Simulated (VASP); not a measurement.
Input file:

```
ALGO = Normal ; EDIFF = 1E-6
ENCUT = 520 ; GGA = PE
HFSCREEN = 0.2079 ; ISIF = 2
ISMEAR = 0 ; ISTART = 1
LASPH = True ; LCHARG = True
LELF = True ; LHFCALC = True
LREAL = False ; LVHAR = True
LWAVE = False ; NBANDS = 16
NELM = 100 ; PREC = Accurate
PRECFOCK = Normal ; SIGMA = 0.01
```

Command:

```sh
cat potpaw_PBE.64/Mg/POTCAR potpaw_PBE.64/O/POTCAR > POTCAR
cp INCAR.step1 INCAR
mpirun -np 1 vasp_std > vasp.out
cp INCAR.step2 INCAR
mpirun -np 1 vasp_std > vasp.out
```

Below, planes, directions and counts refer to the conventional cell (a = 3.48 Å, b = 3.48 Å, c = 4.19 Å, α = 90.00°, β = 90.00°, γ = 120.00°).

Space group P6₃/mmc; a generated structure, not necessarily the stable one.

These are results of Kohn-Sham DFT of a periodic cell, HSE06, VASP PAW PBE potentials, recommended in VASP 6.6.1, not measurements.

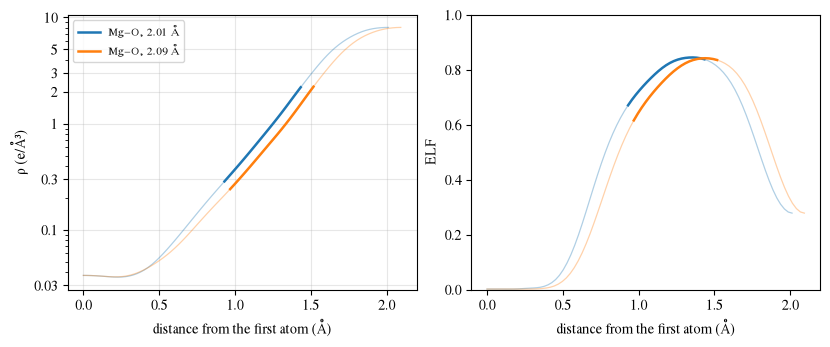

MgO. Valence charge density (pseudo) and electron localisation function along straight lines between neighbouring atoms. Thin, pale parts lie inside the atomic spheres.

In a PAW calculation such maps are meaningful between the atoms, not at the nuclei.

**What can be read from the curves?**

Mg–O (2.01 Å): ρ is about 0.38 e/Å³ halfway; the ELF peaks at about 0.85 in the valence shell of O, 0.7 Å from its nucleus, and falls to about 0.45 next to Mg (a largely ionic contact).
Mg–O (2.09 Å): ρ is about 0.32 e/Å³ halfway; the ELF peaks at about 0.85 in the valence shell of O, 0.7 Å from its nucleus, and falls to about 0.30 next to Mg; a largely ionic contact.

Time and hardware: the HSE06 single point behind this (4 atoms in its input) needed 20 min of wall time on one MPI rank of AMD EPYC 9R14 (Zen 4). The host was shared with other jobs.
